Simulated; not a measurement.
## NiS$_{2}$: one change and its effect

System: NiS$_{2}$ (R-3m, 3 atoms in the cell).
Method of run 1: DFT, r2SCAN, plane waves, PAW, no spin polarisation.

The structure was built on a prototype by a generator. The geometry comes from this level: r2scan-rvv10. Text and figures count atoms from 1; the logs count them from 0 in places.

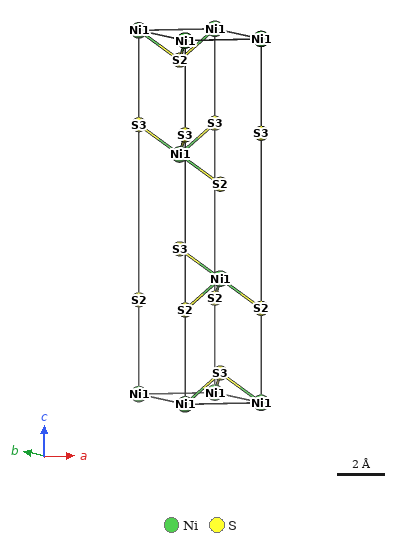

Figure 1. The input geometry (ball-and-stick view of the cell 3 times as large as that of the calculation, set on its symmetry axes, seen at an oblique angle; atoms are numbered from 1 in the order of the input).

**The input, run 1**
```yaml
crystal:
  lattice:
    - [1.6550653219, 0.9555524091, 5.3112369384]
    - [-1.6550653219, 0.9555524091, 5.3112369384]
    - [0.0, -1.9111048183, 5.3112369384]
  atoms:
    - { symbol: Ni, position: [0.0, 0.0, 0.0] }
    - { symbol: S, position: [0.2593667114, 0.2593667114, 0.2593667114] }
    - { symbol: S, position: [0.7406332886, 0.7406332886, 0.7406332886] }
kpoints:
  mp_grid: { grid: [10, 10, 10] }
  band_path:
    path:
      - [0.0, 0.0, 0.0]
      - [0.5, 0.5, 0.5]
      - [0.8117545769, 0.1882454231, 0.5]
      - [0.5, -0.1882454231, 0.1882454231]
      - [0.5, 0.0, 0.0]
      - [0.3441227115, -0.3441227115, 0.0]
      - [0.6558772885, 0.0, 0.3441227115]
      - [0.5, 0.0, 0.5]
      - [0.0344122712, -0.0344122712, 0.0]
      - [0.2408858981, -0.2408858981, 0.0]
      - [0.2, 0.2, 0.4]
    npoints: 1
hamiltonian:
  xc: r2scan
scf:
  occupations: { method: fermi_dirac, width: 0.02 }
  n_extra_bands: 4
output:
  forces: true
  stress: true
  eigenvalues: true
```

Hardware: 2 threads of an x86-64 CPU, shared host.

**Output, shortened to warnings, some set-up lines, iterations and results (run 1)**
```
Basis set: ecut = 500 eV, 1273 PW (Γ), FFT grids on a1−a3, a2−a3, a3, exchange–correlation on 100×100×180 points (64 copies of the dense FFT grid, shifted against one another)
Symmetry: 12 space group operations
k-points: 116 of 1000
Initial density: superposition of atomic densities (neutral atoms: chi_scale 0, normalization atom), corrected by the library's trained network
[...]
SCF iter   1: F=—  HF=-7657.779654 eV  |F-HF|=—  |Δ(HF+E_count)|=         —  Δρ=6.55e-3  dr2=8.88e-3  dr2_τ=5.01e-2  ethr=1.77e-3  ⟨swp⟩=6.0  Hψ=11725  notcnv=0
SCF iter   2: F=—  HF=-7657.879029 eV  |F-HF|=—  |Δ(HF+E_count)|=   9.94e-2  Δρ=6.89e-3  dr2=1.57e-2  dr2_τ=5.58e-5  ethr=2.96e-5  ⟨swp⟩=3.0  Hψ=5726  notcnv=0
SCF iter   3: F=—  HF=-7657.877623 eV  |F-HF|=—  |Δ(HF+E_count)|=   1.41e-3  Δρ=2.78e-3  dr2=2.57e-3  dr2_τ=5.34e-5  ethr=2.96e-5  ⟨swp⟩=3.6  Hψ=4446  notcnv=0
SCF iter   4: F=—  HF=-7657.877527 eV  |F-HF|=—  |Δ(HF+E_count)|=   9.64e-5  Δρ=1.26e-3  dr2=6.75e-4  dr2_τ=2.23e-5  ethr=8.56e-6  ⟨swp⟩=2.0  Hψ=3639  notcnv=0
SCF iter   5: F=—  HF=-7657.877459 eV  |F-HF|=—  |Δ(HF+E_count)|=   6.82e-5  Δρ=9.37e-4  dr2=3.72e-4  dr2_τ=2.65e-6  ethr=2.25e-6  ⟨swp⟩=1.6  Hψ=2637  notcnv=0
SCF iter   6: F=—  HF=-7657.877429 eV  |F-HF|=—  |Δ(HF+E_count)|=   2.96e-5  Δρ=5.19e-4  dr2=9.86e-5  dr2_τ=3.95e-7  ethr=1.24e-6  ⟨swp⟩=1.0  Hψ=2204  notcnv=0
SCF iter   7: F=—  HF=-7657.877426 eV  |F-HF|=—  |Δ(HF+E_count)|=   3.12e-6  Δρ=4.50e-5  dr2=6.65e-7  dr2_τ=1.29e-8  ethr=3.29e-7  ⟨swp⟩=1.3  Hψ=2444  notcnv=0
SCF iter   8: F=-7657.877426 eV  HF=-7657.877426 eV  |F-HF|=1.63e-8  |Δ(HF+E_count)|=   1.71e-7  Δρ=1.08e-5  dr2=2.96e-8  dr2_τ=8.73e-10  ethr=3.33e-10  ⟨swp⟩=3.8  Hψ=10070  …
SCF 1 converged in 8 iterations: F = -7657.877426 eV  dr2 = 2.96e-8
NSCF: frozen V_eff on 11 k-points
SCF converged after 8 iterations
Free energy (F): -7657.877426 eV
Harris-Foulkes:  -7657.877426 eV  (|F-HF|=1.63e-8)
Internal energy: -7657.876085 eV  (E = F + TS)
E sigma→0 (E₀):  -7657.876755 eV
Entropy (-TS):   -0.001341 eV (-0.447 meV/atom)
Fermi energy:    8.678565 eV
--- Per-component energies (eV) ---
  E_band       = -479.214382
  E_kinetic    = 493.731321
  E_local      = -5914.440256  (includes V_loc(G=0)·N_el)
  E_nonlocal   = 691.719670
  E_hartree    = 2549.626208
  E_xc         = -262.146163
  E_vxc        = -305.844256  (∫ρ·V_xc dr)
  E_paw        = -2858.103959  (= ΣΔE_a)
  E_vpaw       = -561.157449  (= ΣTr[D̂ρ^β])
  E_aug_tail   = 0.000222  (compensation charges beyond the density's cutoff)
  E_vtau       = 17.513798  (kinetic-family band-sum trace: ∫τ·v_τ [+ j·A + Jᵃ·Aᵃ] dr)
  E_ewald      = -2357.743526
  E_core_change = -0.519602  (= ΣΔE_core)
  E_smearing   = -0.001341  (= −TS)
  E_closure    = 0.000000  (closes the sum)
  Σ components = -7657.877426   (vs F -7657.877426, Δ=0.00e0)
--- Forces (eV/Å), atoms counted from 1 ---
  atom   1  Ni     0.00000000     0.00000000     0.00000000
  atom   2  S     -0.00000000    -0.00000000     0.02395794
  atom   3  S      0.00000000     0.00000000    -0.02395794
  max |Σ_I F_I| component: 5.78e-19 eV/Å
--- Stress (GPa, compression-positive) ---
        1.189850      -0.000000       0.000000
       -0.000000       1.189850      -0.000000
        0.000000      -0.000000       1.250480
  P = ⅓ Tr σ = 1.2101 GPa (12.101 kbar)
```

For run 2 the input was changed thus:
```diff
-  xc: r2scan
+  xc: lda
```

Predict how the results change.

The total energies belong to different methods, so their difference says nothing on which is more stable or more accurate. The pressure goes from 1.21 to −5.14 GPa. The largest force goes from 0.024 to 0.479 eV/Å. The functional changes from r2SCAN to LDA. The number of SCF iterations is the same. The default cutoff goes from 500 to 420 eV with the change. The plane waves at Γ go from 1273 to 1019.

**Output, shortened to warnings, some set-up lines, iterations and results (run 2)**
```
Basis set: ecut = 420 eV, 1019 PW (Γ), FFT grids on a1−a3, a2−a3, a3
Symmetry: 12 space group operations
k-points: 116 of 1000
Initial density: superposition of atomic densities (neutral atoms: chi_scale 0, normalization atom), corrected by the library's trained network
[...]
SCF iter   1: F=—  HF=-7513.363760 eV  |F-HF|=—  |Δ(HF+E_count)|=         —  Δρ=9.63e-3  dr2=1.81e-2  ethr=1.77e-3  ⟨swp⟩=5.7  Hψ=11007  notcnv=0
SCF iter   2: F=—  HF=-7513.366713 eV  |F-HF|=—  |Δ(HF+E_count)|=   2.95e-3  Δρ=1.29e-2  dr2=4.65e-2  ethr=6.04e-5  ⟨swp⟩=3.0  Hψ=5703  notcnv=0
SCF iter   3: F=—  HF=-7513.357635 eV  |F-HF|=—  |Δ(HF+E_count)|=   9.08e-3  Δρ=3.22e-3  dr2=3.44e-3  ethr=6.04e-5  ⟨swp⟩=2.8  Hψ=4433  notcnv=0
SCF iter   4: F=—  HF=-7513.357313 eV  |F-HF|=—  |Δ(HF+E_count)|=   3.21e-4  Δρ=1.49e-3  dr2=7.48e-4  ethr=1.15e-5  ⟨swp⟩=1.7  Hψ=2290  notcnv=0
SCF iter   5: F=—  HF=-7513.357241 eV  |F-HF|=—  |Δ(HF+E_count)|=   7.20e-5  Δρ=4.97e-4  dr2=8.03e-5  ethr=2.49e-6  ⟨swp⟩=1.0  Hψ=2204  notcnv=0
SCF iter   6: F=—  HF=-7513.357227 eV  |F-HF|=—  |Δ(HF+E_count)|=   1.40e-5  Δρ=5.01e-5  dr2=1.83e-6  ethr=2.68e-7  ⟨swp⟩=2.5  Hψ=3202  notcnv=0
SCF iter   7: F=—  HF=-7513.357227 eV  |F-HF|=—  |Δ(HF+E_count)|=   6.65e-8  Δρ=3.44e-5  dr2=4.58e-7  ethr=6.09e-9  ⟨swp⟩=2.3  Hψ=3342  notcnv=0
SCF iter   8: F=-7513.357227 eV  HF=-7513.357227 eV  |F-HF|=6.01e-8  |Δ(HF+E_count)|=   1.94e-8  Δρ=1.33e-5  dr2=6.57e-8  ethr=3.33e-10  ⟨swp⟩=3.0  Hψ=8322  notcnv=0
SCF 1 converged in 8 iterations: F = -7513.357227 eV  dr2 = 6.57e-8
NSCF: frozen V_eff on 11 k-points
SCF converged after 8 iterations
Free energy (F): -7513.357227 eV
Harris-Foulkes:  -7513.357227 eV  (|F-HF|=6.01e-8)
Internal energy: -7513.355332 eV  (E = F + TS)
E sigma→0 (E₀):  -7513.356280 eV
Entropy (-TS):   -0.001895 eV (-0.632 meV/atom)
Fermi energy:    8.498620 eV
--- Per-component energies (eV) ---
  E_band       = -449.348695
  E_kinetic    = 495.554023
  E_local      = -5919.204244  (includes V_loc(G=0)·N_el)
  E_nonlocal   = 693.446491
  E_hartree    = 2547.423336
  E_xc         = -277.055457
  E_vxc        = -284.937668  (∫ρ·V_xc dr)
  E_paw        = -2696.516941  (= ΣΔE_a)
  E_vpaw       = -529.031707  (= ΣTr[D̂ρ^β])
  E_aug_tail   = 0.000472  (compensation charges beyond the density's cutoff)
  E_ewald      = -2357.743526
  E_core_change = 0.740516  (= ΣΔE_core)
  E_smearing   = -0.001895  (= −TS)
  E_closure    = -0.000000  (closes the sum)
  Σ components = -7513.357227   (vs F -7513.357227, Δ=0.00e0)
--- Forces (eV/Å), atoms counted from 1 ---
  atom   1  Ni     0.00000000    -0.00000000    -0.00000000
  atom   2  S     -0.00000000    -0.00000000     0.47936921
  atom   3  S      0.00000000     0.00000000    -0.47936921
  max |Σ_I F_I| component: 2.31e-18 eV/Å
--- Stress (GPa, compression-positive) ---
       -4.703706      -0.000000       0.000000
       -0.000000      -4.703706       0.000000
        0.000000       0.000000      -6.020614
  P = ⅓ Tr σ = -5.1427 GPa (-51.427 kbar)
```

**The two runs side by side**

| quantity | run 1 | run 2 |
| --- | --- | --- |
| outcome | converged | converged |
| free energy per atom (eV) | −2552.6258 | −2504.4524 |
| energy per atom, smearing taken to zero (eV) | −2552.6256 | −2504.4521 |
| gap on the mesh (eV) | 0.00 | 0.00 |
| pressure (GPa) | 1.21 | −5.14 |
| largest force (eV/Å) | 0.024 | 0.479 |
| SCF iterations | 8 | 8 |
| irreducible k-points | 116 | 116 |
| plane waves at Γ | 1273 | 1019 |
| wall time (shared host) | 24 s | 13 s |

For both runs: The run has no spin polarisation, so a magnetic state may lie lower. For run 2: The cell is under a tension of 5.1 GPa at this level, so it is not at its equilibrium volume.
